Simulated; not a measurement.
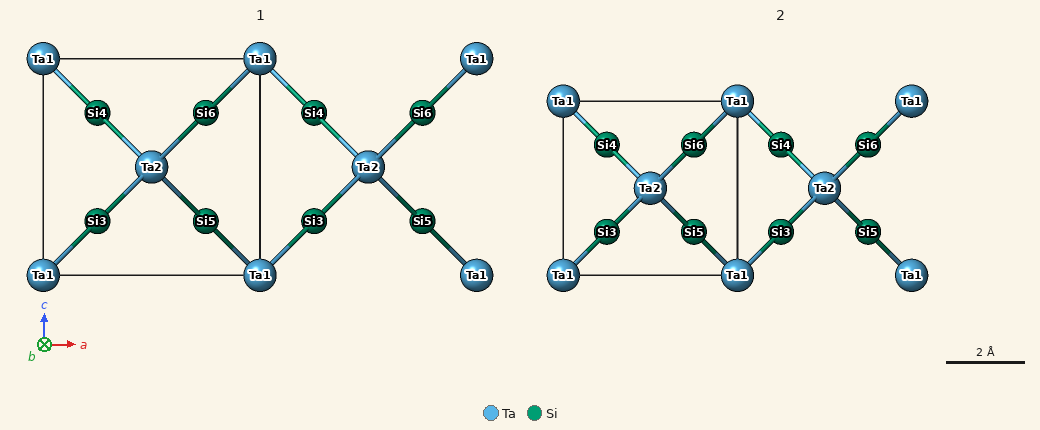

Two geometries of a crystal of TaSi2 (built on the cuprite_224 type) (coarse preliminary run), drawn at one scale. One is the start of a relaxation, the other its converged end. A ball-and-stick model of the cell of the calculation, repeated 2 × 1 × 1 with one cell outlined, seen along the b axis.

All numbers below come from DFT r2SCAN, scalar-relativistic, plane waves, PAW. (plane-wave cutoff 500 eV; k-point mesh 4 × 4 × 4; occupations gaussian; smearing width 0.1 eV; no spin polarisation; cell and atoms relaxed; force threshold 0.04 eV/Å; at most 70 steps)

**Which one is relaxed?**

Structure 1 is the relaxed one. Case: cuprite type (Pn-3m, No. 224). After 6 accepted moves (7 points after the start) the energy has fallen by 3393 meV per atom. All forces vanish by symmetry, so only the cell relaxes. Pressure: 113.52 GPa at the start and 0.26 GPa at the end. The SCF was repeated once at an unchanged geometry on a basis and grid sized afresh for the cell, which shifted the energy by 12.5 meV per atom at most. No atom moves by more than 0.005 Å relative to the cell. The drawn cell changes as follows: a = b = c 4.518 → 5.621 Å (+24.4 %); the volume changes by +92.6 %. Near-neighbour distances that change, for instance: Ta1–Si3 1.956 → 2.434 Å. The space group stays Pn-3m (No. 224).

Timing: the r2SCAN cell relaxation behind this (6 atoms in its input) needed 17 s of wall time on one thread of AMD EPYC 9R45 (Zen 5), with a peak memory of 0.88 GiB. Launch command: `dft run input.yaml --threads 1 --pin off --max-ram 3072MiB --backend cpu --events-out ev --progress --plain --runs-dir out`. The host was shared with other jobs. The program was a development build.
